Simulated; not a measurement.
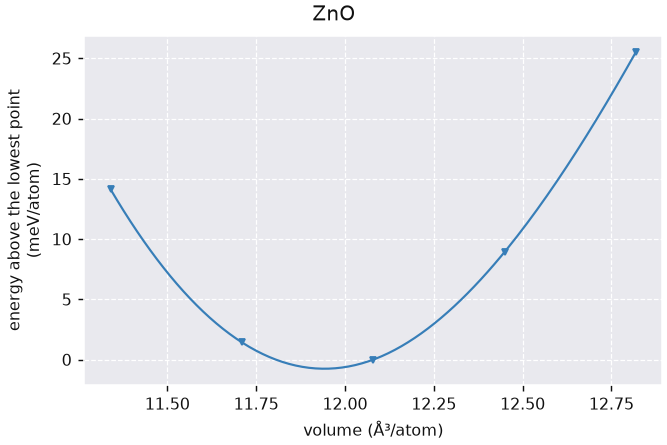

The figure shows the energy above the lowest point against volume for ZnO, space group F-43m (No. 216) (one of a set of cubic test structures, which need not be the stable phase).

How it was computed, with a development build: equation of state of a cubic crystal from periodic Kohn-Sham density functional theory without spin; pressure corrected for the finite basis. Level: HSE06.

structure type zinc blende; atoms in cell 2; space group number 216; lattice centring face-centred primitive; k mesh 4×4×4; occupation method Fermi–Dirac; occupation width 0.05 eV; wave cutoff 420 eV; datasets soft-1 PAW; density tolerance 1e-10 eV; bands 13; density cutoff ratio 4; search for lower states default; exchange singularity regularized.

> Where is the energy above the lowest point lowest, and are there other minima?

The lowest computed point is at volume 12.08 Å³/atom (0.0 meV/atom), and no other minimum shows among the points.

Note: cubic model structure, not the ambient form; modest k-mesh, values are not fully converged in k.
